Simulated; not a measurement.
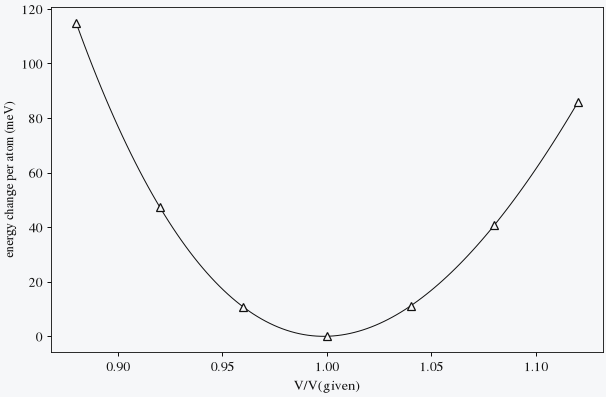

Plotted: energy change per atom against V/V(given).

Calculation: plane-wave DFT, scalar-relativistic PAW made under PBE with cores redone for the functional, no dispersion; the given relaxed cell is scaled uniformly, energy at zero smearing counts from the unscaled cell, pressure at the given Fermi-Dirac smearing is positive in compression. Level: LDA, no spin polarisation.

**For which of these solids was it computed?**
A. Pt, P6_3/mmc (No. 194), 14.8 Å³/atom
B. Zr, P6_3/mmc (No. 194), 21.7 Å³/atom
C. Br, Cmce (No. 64), 27.5 Å³/atom

B, Zr: energy change per atom from 0 meV to 115 meV, V0 21.72 Å³/atom, B0 101 GPa. The others give: Pt, energy change per atom from 0 meV to 258 meV, V0 14.79 Å³/atom, B0 304 GPa; Br, energy change per atom from 0.00 meV to 68.86 meV, V0 27.49 Å³/atom, B0 44.1 GPa.

For Br, limits of the calculation: bonds stretch with the cell, so the curve is stiffer than the relaxed crystal.

Cost: 21 timed runs behind this (inputs of 4 atoms) needed 3.2 to 7.1 s of wall time each (median 4 s), on 2 to 4 threads (processor not recorded). The program was a development build.
